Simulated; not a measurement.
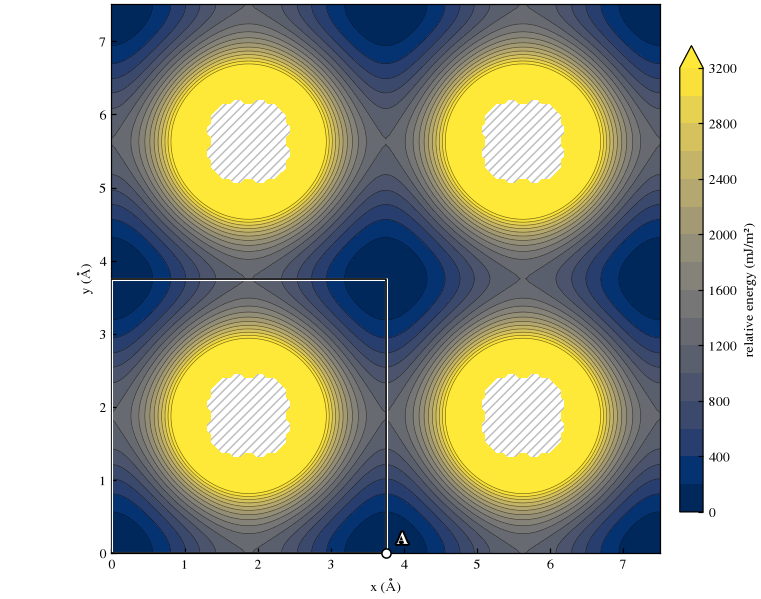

LaAg (Pm-3m, No. 221; 6 atoms in the cell). Gamma surface: rigid slide across a plane, one fault a cell; the plane is (1 0 0) of the conventional cell, and the faces at the cut hold La and Ag. Places are given modulo a cell vector. The map is drawn in real space over the plane of the slide. Nothing is relaxed (rigid halves, spacing across the cut fixed). The grid has 12 × 12 points; 25 points were computed and 110 follow by symmetry. At 9 points there is no value (left out of the scan, as a rule where atoms come close). All energies are given in mJ/m² relative to the lowest grid point. Level of theory: DFT PBEsol, scalar-relativistic, plane waves, PAW. Settings: cutoff 420 eV, k-mesh 12×12×4 in the order of the run's cell vectors, gaussian smearing 0.15 eV, no spin polarisation.

The picture shows filled contours, the outline of one cell of the 2 × 2 shown, one colour for all values above the top of the scale, hatched blanks where no value was computed, the point A. Between grid points the surface is interpolated.

> What is the easiest way out of the well at A, and how high is the barrier?

The easiest path leads from the well at (0/12, 0/12) of the cell vectors to its copy one period on. Its highest point lies about 1200 mJ/m² above the bottom of the first well on the interpolated surface, at (0/12, 6/12) of the cell vectors. The start is the relaxed structure and all else is held, so a fully relaxed path at this level can only be lower.

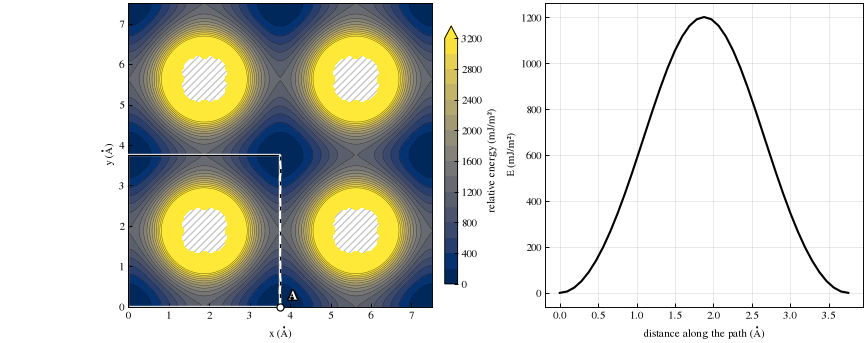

In the figure: filled contours, a line along the lowest path, the outline of one cell of the 2 × 2 shown, one colour for all values above the top of the scale, hatched blanks where no value was computed, the energy along the path at the right. Between grid points the surface is interpolated.

Timing: the run behind this (6 atoms in its input) took 27 min of wall time on 4 threads of Intel Xeon. Launch command: `dft run input.yaml --threads 4 --pin off --max-ram 10240MiB --backend cpu --events-out ev --progress --plain --runs-dir out`. The host was shared with other jobs. The program was a development build.
